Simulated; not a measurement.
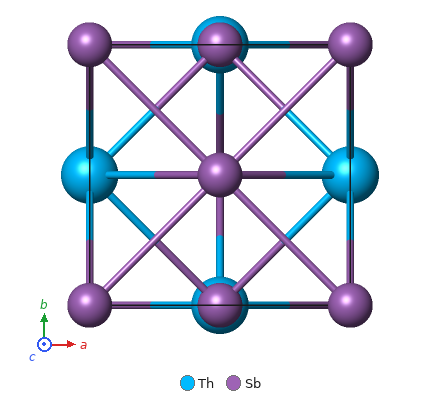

ThSb2 (P4/nmm, No. 129): the geometry relaxed at fixed volume with the program, DFT PBE, scalar-relativistic, plane waves, PAW.

```
Th Sb
1.0
     4.44491    0.00000    0.00000
     0.00000    4.44491    0.00000
     0.00000    0.00000    9.24164
Th Sb
2 4
Cartesian
  2.2225 0.0000 2.5550
  0.0000 2.2225 6.6866
  2.2225 0.0000 5.8642
  0.0000 2.2225 3.3774
  0.0000 0.0000 0.0000
  2.2225 2.2225 0.0000
```

Q: What will a Z-contrast image along [001] show? Simulated incoherent Z contrast: every atom adds Z^1.8 spread by a probe of 1.30 Å full width; channelling and multiple scattering are left out. The probe carries 15 % of its weight in a tail 2.5 times as wide. Shot noise was added.

A: The columns repeat on a square net with a repeat of 3.14 Å (plane group p4mm). The brightest columns hold 1 Th + 1 Sb per repeat; in falling brightness follow 1 Sb (about 25 %). Brightness is counted from the darkest point of the image. The closest visible columns (Th + Sb and Sb) are 2.22 Å apart in projection. Along the beam the structure repeats every 9.24 Å (by the cell; the image doesn't show it).

```
 column  atoms along the beam per repeat  peak brightness
Th + Sb                       1 Th, 1 Sb            100 %
     Sb                             1 Sb             25 %
```

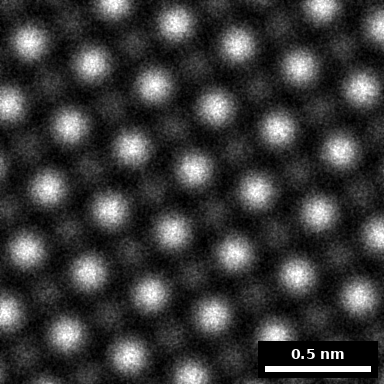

The simulated image.

Run time: a run of the PBE fixed-volume relaxation behind this (6 atoms in its input) needed 22 s (wall time) on 4 threads of Arm Neoverse V1, with a peak memory of 0.69 GiB. Launch command: `dft run input.yaml --threads 4 --pin off --max-ram 8192MiB --backend cpu --events-out ev --progress --plain --runs-dir out`. The host was shared with other jobs. The program was a development build.
